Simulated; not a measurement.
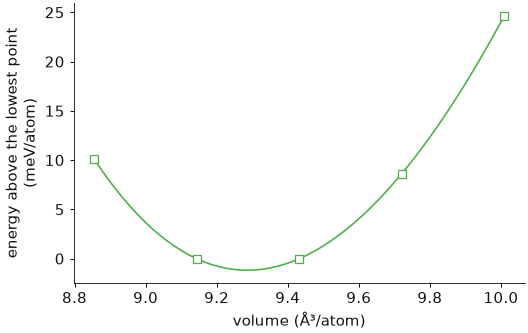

The plot gives the computed energy above the lowest point against volume.

How it was computed, with a development build: equation of state of a cubic crystal from periodic Kohn-Sham density functional theory without spin, third-order Birch-Murnaghan fit to the free energies; pressure of the converged LAPW basis. Level: r2SCAN.

### For which of these solids was it computed?
A. MgO, Fm-3m (No. 225)
B. Nd, Fm-3m (No. 225)
C. Mo, Im-3m (No. 229)

A, MgO: energy above the lowest point from 0.0 meV/atom to 24.7 meV/atom, V0 9.286 Å³/atom, B0 167 GPa. The others give: Nd, energy above the lowest point from 0.0 meV/atom to 34.8 meV/atom, V0 21.09 Å³/atom, B0 47.6 GPa; Mo, energy above the lowest point from 0.0 meV/atom to 75.5 meV/atom, V0 15.64 Å³/atom, B0 274 GPa.

For Mo, limits of the calculation: modest k-mesh, values are not fully converged in k.

For Nd, limits of the calculation: cubic model structure, not the ambient form; open f shell treated without spin; open f shell, state may not be the lowest.
